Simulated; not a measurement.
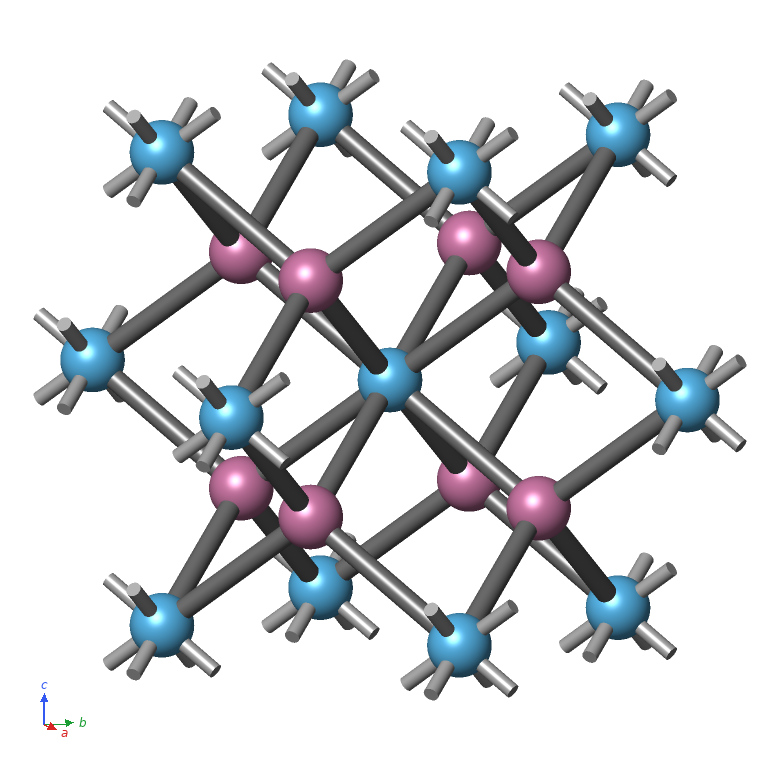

The picture shows a finite piece of the underlying net of a crystal structure, nodes on the atoms' positions. Nodes are coloured by topological kind. Short stubs are edges that leave the cut-out.

Q: Describe the net.

A: A binodal (4,8)-connected, three-periodic net. It is the flu net, known from fluorite.

Q: Give point symbol and coordination sequence of each kind of node.

A: 4-connected node: 4^6, sequence 4, 22, 24, 82, 64, 182; 8-connected node: 4^12.6^12.8^4, sequence 8, 12, 48, 42, 128, 92.

The net was derived as follows. LaGa₂ (space group Fm-3m, No. 225): the geometry relaxed with DFT PBE, scalar-relativistic, plane waves, PAW; the starting structure was generated, so it need not be a known form of this composition. Bonds are taken as Ga–La below 3.4 Å. The graph is simplified in the usual way: terminal and isolated atoms are pruned, two-connected atoms become edges. Ga is a 4-connected node; La is an 8-connected node, in the ratio 2:1.

Timing: the PBE cell relaxation behind this (3 atoms in its input) needed 31 s of wall time on one thread of Arm Neoverse V2, with a peak memory of 0.45 GiB. The host was shared, and the program was a development build.
